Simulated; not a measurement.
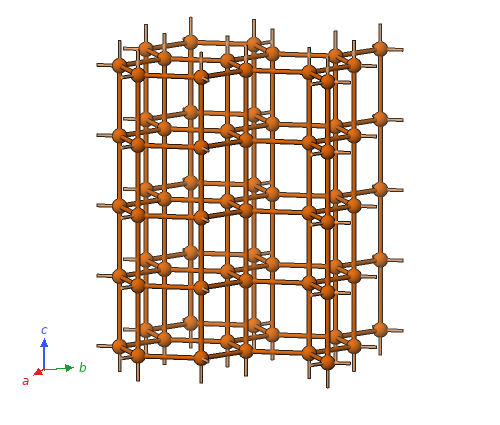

The picture shows a finite piece of the underlying net of a crystal structure, nodes on the atoms' positions. Nodes are coloured by topological kind. Edges to nodes outside the piece are drawn as stubs.

Classify the net: periodicity, connectivity, name.

Answer. A uninodal 5-connected, three-periodic net. It is the bnn net, known from eclipsed honeycomb layers linked along c.

Give point symbol and coordination sequence.

Answer. 4^6.6^4, sequence 5, 14, 29, 50, 77, 110.

The net was derived as follows. The compound is LiCl (space group P6_3/mmc, No. 194), taken as coordinates from a relaxation with DFT, HSE06, plane waves, PAW; the starting structure was generated, so it need not be a known form of this composition. Bonds are taken as Cl–Li below 3 Å; no other contact counts. Simplification: prune 0- and 1-connected atoms, fold 2-connected ones into links. Li and Cl are 5-connected nodes.

The HSE06 relaxation behind this (4 atoms in its input) took 1.8 min on 2 threads (processor not recorded). The program was a development build.
